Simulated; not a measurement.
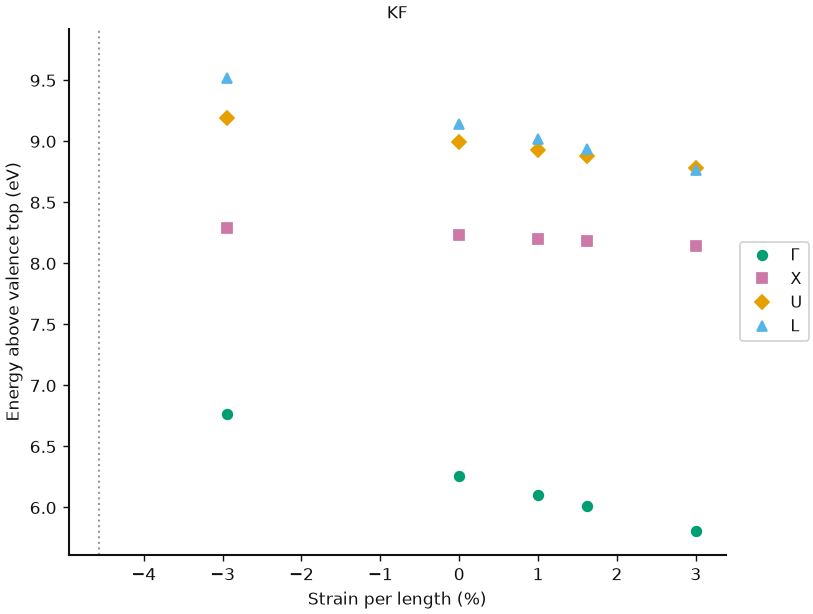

Lowest conduction level at each named k point, counted from the valence-band top at Γ. The names follow the standardised cell of this lattice; in reduced coordinates of the cell that was run, X is (0.5, 0, 0.5), U is (0.625, 0.25, 0.625) and L is (0.5, 0.5, 0.5). One run is left out (dotted line).

System: rocksalt KF, space group Fm-3m (No. 225), 2 atoms in the primitive cell, relaxed with r2SCAN; unstrained, cubic a = 5.318 Å. All lengths are scaled by the strain listed; symmetry fixes the atoms. Points keep the names and reduced coordinates of the unstrained primitive cell. Computed with an electronic-structure code: PBE, built-in PAW set, no spin polarisation, no spin-orbit coupling, 8×8×8 k mesh, 420 eV cutoff, Fermi-Dirac smearing of 0.02 eV.

| strain | Γ (eV) | X (eV) | U (eV) | L (eV) |
| --- | --- | --- | --- | --- |
| −2.95 % | 6.77 | 8.28 | 9.19 | 9.52 |
| 0 % | 6.26 | 8.23 | 8.99 | 9.14 |
| +1 % | 6.10 | 8.20 | 8.92 | 9.01 |
| +1.62 % | 6.01 | 8.18 | 8.88 | 8.94 |
| +3 % | 5.81 | 8.14 | 8.78 | 8.76 |

Fill in the row for −4.57 %.

Fits through the other points give 7.07 eV at Γ (a parabola), 8.33 eV at X (a straight line), 9.30 eV at U (a straight line) and 9.72 eV at L (a straight line). The run itself gives 7.08, 8.30, 9.29 and 9.72 eV, within 0.03 eV of the estimates.

How fast do the levels move with strain?

Straight lines through the points have slopes of −168 at Γ, −21 at X, −67 at U and −127 at L (meV for each 1 % of strain). The points bend away from straight lines by up to 0.03 eV, so these are means over the range.

LDA, GGA and most meta-GGA functionals understate gaps.

Run times: 6 timed runs behind this (PBE single point; inputs of 2 atoms) took 0.52 to 3.5 s of wall time each (median 1.1 s), on 2 to 4 threads of Arm Neoverse N1 or Arm Neoverse V1 (where recorded). Some hosts were shared, and the program was a development build.
